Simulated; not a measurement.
```
CELL_PARAMETERS angstrom
2.14512 0.00000 -2.14512
-2.14512 2.14512 0.00000
4.11863 4.11863 4.11863
ATOMIC_POSITIONS crystal
Li 0.66667 0.33333 0.33080
Li 0.33333 0.66667 0.66413
Li 0.00000 0.00000 0.99747
H 0.00000 0.00000 0.25253
H 0.66667 0.33333 0.58587
H 0.33333 0.66667 0.91920
```

Space group R3m; started from the zincblende prototype, which need not be the ambient phase; changed on purpose from its base cell (shear 111 strain -4.0%).

Theory: DFT, HSE06, plane waves, PAW.

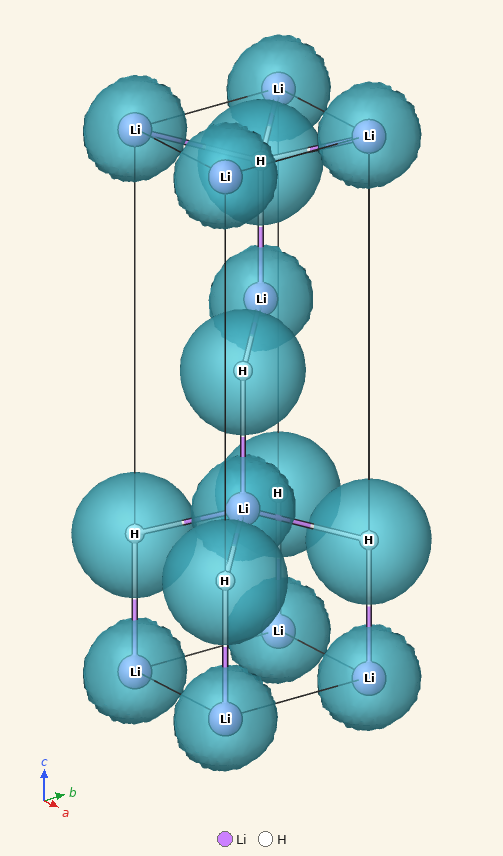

LiH. Isosurface of the valence charge density (pseudo) at 0.2 e/Å³ (cyan), seen slightly off an axis. Sticks mark near contacts.

### Which contacts does the surface bridge?

At this value the density breaks into separate islands; it holds about 70 % of the electrons treated as valence (semicore included). It bridges none of the near contacts. It is pinched off along the sampled Li–H (1.82 Å) contacts. On the grid the lowest density along these lines, outside the cores, is 0.15 e/Å³ (Li–H, 1.82 Å).

### Does the calculation make it a metal, or give it a gap?

It is gapped, with a Kohn–Sham gap of 5.3 eV at the computed k-points (the band edges may lie off the mesh, which would make the gap smaller).

Timing: the HSE06 single point behind this (2 atoms in its input) took 11 s (wall time) on 4 threads of Arm Neoverse V2, with a peak memory of 0.69 GiB. The command was `dft run input.yaml --threads 4 --pin off --max-ram 4608MiB --backend cpu --events-out ev --progress --plain --runs-dir out`. The host was shared with other jobs. The program was a development build.
